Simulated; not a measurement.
Cell and atoms:

```
CELL_PARAMETERS angstrom
5.28058 0.00000 0.00000
-2.64029 4.57312 0.00000
0.00000 0.00000 14.54491
ATOMIC_POSITIONS crystal
Li 0.33333 0.66667 0.30920
Li 0.33333 0.66667 0.02414
Nb 0.66667 0.33333 0.18879
Nb 0.00000 0.00000 0.14455
O 0.70007 0.65300 0.08992
O 0.95294 0.29993 0.08992
O 0.34700 0.04706 0.08992
O 0.96660 0.68033 0.24341
O 0.71373 0.03340 0.24341
O 0.31967 0.28627 0.24341
Li 0.00000 0.00000 0.64253
Li 0.00000 0.00000 0.35747
Nb 0.33333 0.66667 0.52212
Nb 0.66667 0.33333 0.47788
O 0.36673 0.98634 0.42325
O 0.61960 0.63327 0.42325
O 0.01366 0.38040 0.42325
O 0.63327 0.01366 0.57675
O 0.38040 0.36673 0.57675
O 0.98634 0.61960 0.57675
Li 0.66667 0.33333 0.97586
Li 0.66667 0.33333 0.69080
Nb 0.00000 0.00000 0.85545
Nb 0.33333 0.66667 0.81121
O 0.03340 0.31967 0.75659
O 0.28627 0.96660 0.75659
O 0.68033 0.71373 0.75659
O 0.29993 0.34700 0.91008
O 0.04706 0.70007 0.91008
O 0.65300 0.95294 0.91008
```

Characterise the structure given above.

The material is LiNbO₃. It is rhombohedral (trigonal R), space group R-3 (No. 148). In the cell are 6 Li, 6 Nb, 18 O, which makes 6 formula units. The polyhedra are NbO6 octahedra; they share edges. Each Li has six O in a distorted octahedral arrangement at 2.19 to 2.31 Å. The coordination shell of Nb holds six O in a distorted octahedral arrangement at 1.90 to 2.16 Å. O is linked to two Li and two Nb (2.19 to 2.31 Å to Li, 1.90 to 2.16 Å to Nb). Some metal-metal contacts may not be counted. With all bonds counted the structure is a three-dimensional framework. Leaving out the bonds to Li, what remains is NbO3 layers parallel to (001).

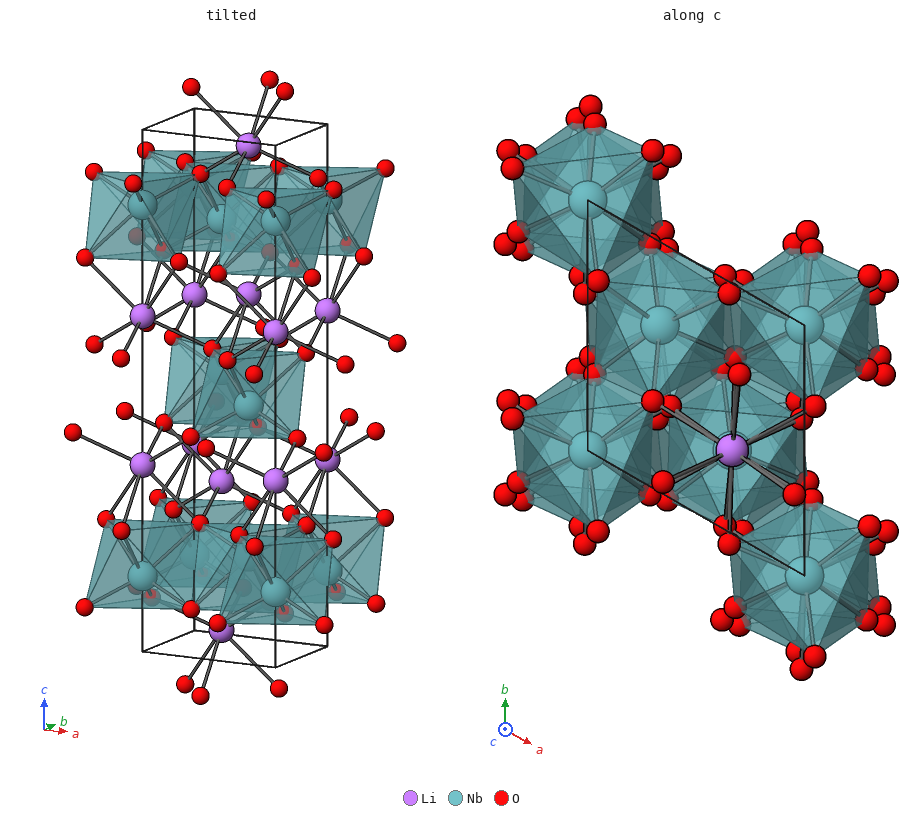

Crystal structure, polyhedral style, seen slightly off an axis and along the c axis. The wireframe shows the conventional unit cell. Some neighbours outside the box are added. Colours: lithium purple, niobium teal, oxygen red.

The structure comes from a structure as deposited in the Crystallography Open Database. The cell was then strained or its atoms displaced on purpose. The atoms were relaxed in a fixed cell with the program, DFT, PBE, plane-wave PAW, scalar-relativistic.

Timing: the run behind this (10 atoms in its input) took 13 s (wall time) on 4 threads of Intel Xeon Platinum 8488C (Sapphire Rapids), with a peak memory of 0.66 GiB. Launch command: `dft run input.yaml --threads 4 --pin off --max-ram 8192MiB --backend cpu --events-out ev --progress --plain --runs-dir out`. The host was shared, so the time is rough. The program was a development build.
